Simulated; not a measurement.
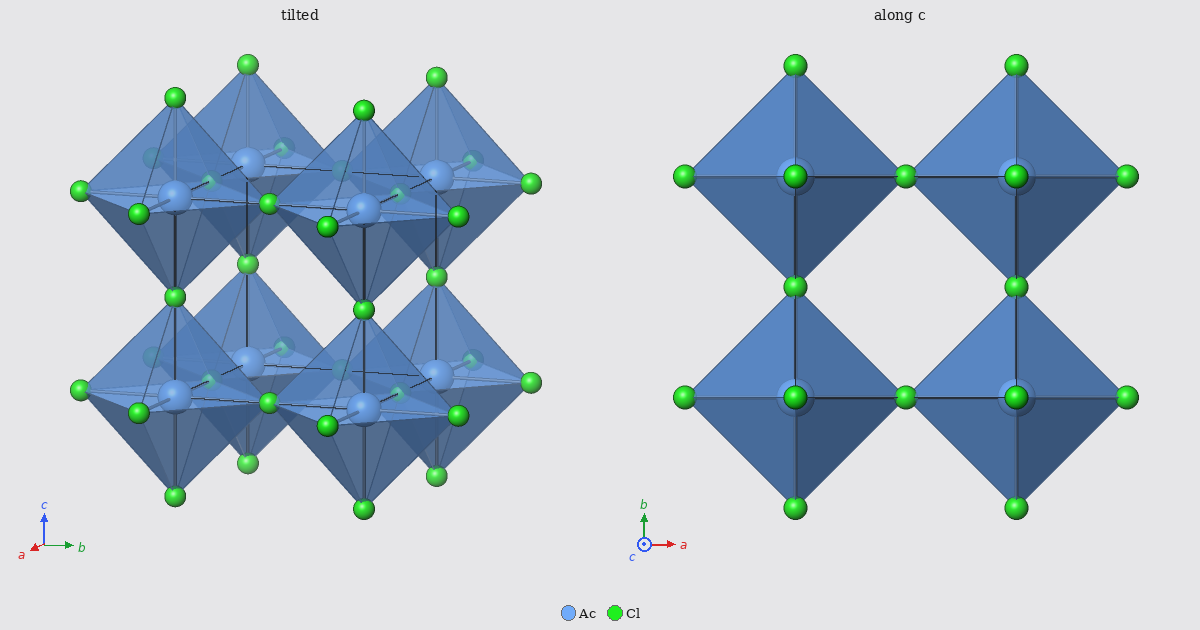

Shown here is a polyhedral view of the crystal, taken slightly off an axis and along the c axis. The frame is the conventional unit cell; atoms at its boundary are shown with their periodic copies. Some neighbours outside the box are added.

AcCl$_{3}$, ReO₃ type, space group Pm-3m (No. 221), a = 5.776 Å, b = 5.776 Å, c = 5.776 Å, α = 90.00°, β = 90.00°, γ = 90.00°. The structure comes from a structure type filled with these elements by a generator (whether the compound takes this form wasn't checked). Earlier steps of the study may have refined or changed the cell and positions. It was run through an electronic-structure code as a DFT input.

This one geometry was computed with an electronic-structure code (DFT, plane waves, PAW) at five levels of theory: r2SCAN, PBE, LDA, PBE with spin-orbit coupling and PBEsol.

### Which level gives the highest pressure at this volume, and what does that say about its equilibrium volume?

Highest: r2SCAN (-0.1 GPa), PBE (0.0 GPa) and PBE with spin-orbit coupling (0.0 GPa), which points to the largest equilibrium volume. Lowest, with the smallest volume: LDA (-1.8 GPa). Levels within 0.5 GPa of each other can't be told apart.

### How does the band gap change with the level of theory?

LDA: a gap of 4.80 eV on the k-mesh; PBEsol: a gap of 4.93 eV on the k-mesh; PBE with spin-orbit coupling: a gap of 4.96 eV on the k-mesh; PBE: a gap of 5.06 eV on the k-mesh; r2SCAN: a gap of 5.64 eV on the k-mesh.

### Collect the results in a table.

| level | cutoff (eV) | k-mesh of the run's cell | gap (eV) | pressure (GPa) |
| --- | --- | --- | --- | --- |
| r2SCAN | 600 | 4×4×4 | 5.64 | -0.1 |
| PBE | 600 | 4×4×4 | 5.06 | 0.0 |
| LDA | 600 | 4×4×4 | 4.80 | -1.8 |
| PBE with spin-orbit coupling | 600 | 4×4×4 | 4.96 | 0.0 |
| PBEsol | 600 | 4×4×4 | 4.93 | -1.0 |

Gaps are taken on the k-mesh or band path of each run.

Wall-clock times with 4 atoms in the input: PBE single point, 4.2 s; LDA single point, 5.4 s; PBEsol single point, 5.5 s; r2SCAN single point, 11 s; PBE single point with spin-orbit coupling, 44 s. They ran on 2 threads of Arm Neoverse V1. Launch command: `dft run input.yaml --threads 2 --pin off --max-ram 3072MiB --backend cpu --events-out ev --progress --plain --runs-dir out`. Each time covers all that its run computed. The hosts were shared, so the times are rough. The program was a development build.
